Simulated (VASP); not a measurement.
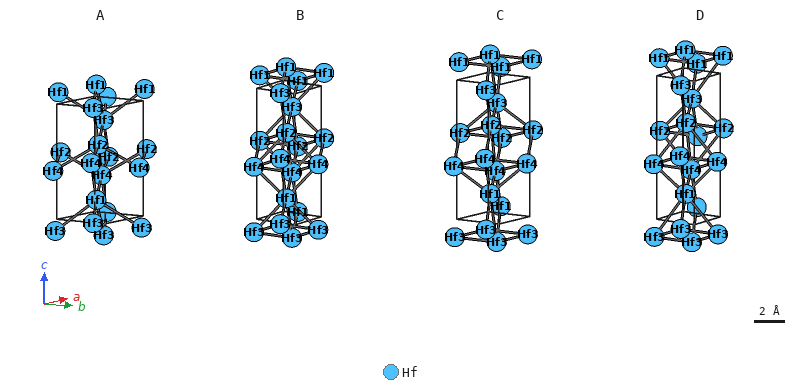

4 geometries from one relaxation of crystalline Hf (a generated structure, set up in Cmce), in shuffled order. The picture is a ball-and-stick view of the cell of the calculation, seen from a free direction.

The run lets cell and atoms move.

Method: Kohn-Sham DFT of a periodic cell, r2SCAN, VASP PAW PBE potentials, recommended in VASP. Set-up: plane-wave cutoff 600 eV; k-point mesh 6 × 6 × 2; occupations gaussian; smearing width 0.1 eV; no spin polarisation.

Q: Put them in the order of the run, from the start to the converged end.

A: A, C, D, B. They are steps 0, 1, 9, 29, at +5.220 eV per cell of the calculation, +0.987 eV per cell of the calculation, +0.279 eV per cell of the calculation relative to the last. Over 29 geometry steps the energy falls by 5.220 eV per cell of the calculation. The largest force component goes from 4.9 to 0.023 eV/Å. The pressure goes from 3.79 to 0.07 GPa. The largest moves relative to the cell, 0.46 Å, are those of Hf1, Hf2, Hf3 and Hf4. Hf4 goes roughly along [−1 1 0]. Cell: a = b 3.561 → 3.136 Å (−11.9 %), c 8.009 → 9.098 Å (+13.6 %), γ 66.9° → 90.0°. Volume −4.2 %. Some distances before and after: Hf1–Hf3 2.214 → 3.186 Å, Hf1–Hf4 3.656 → 3.176 Å, Hf1–Hf1 3.561 → 3.136 Å, Hf1–Hf3 (another image) 3.599 → 3.178 Å. Bond angles that change, for instance: Hf3–Hf1–Hf3 111.3° → 88.5°, Hf3–Hf1–Hf4 103.6° → 121.0°, Hf3–Hf1–Hf4 105.2° → 91.3°. The space group stays Cmce (No. 64).

Limits of the set-up: the k-point mesh may be coarse for a cell with partly filled bands.

The r2SCAN cell relaxation behind this (4 atoms in its input) took 34 min (wall time) on one MPI rank of Intel Xeon 6975P-C (Granite Rapids). Command: `mpirun -np 1 vasp_std > vasp.out`. The host was shared with other jobs.
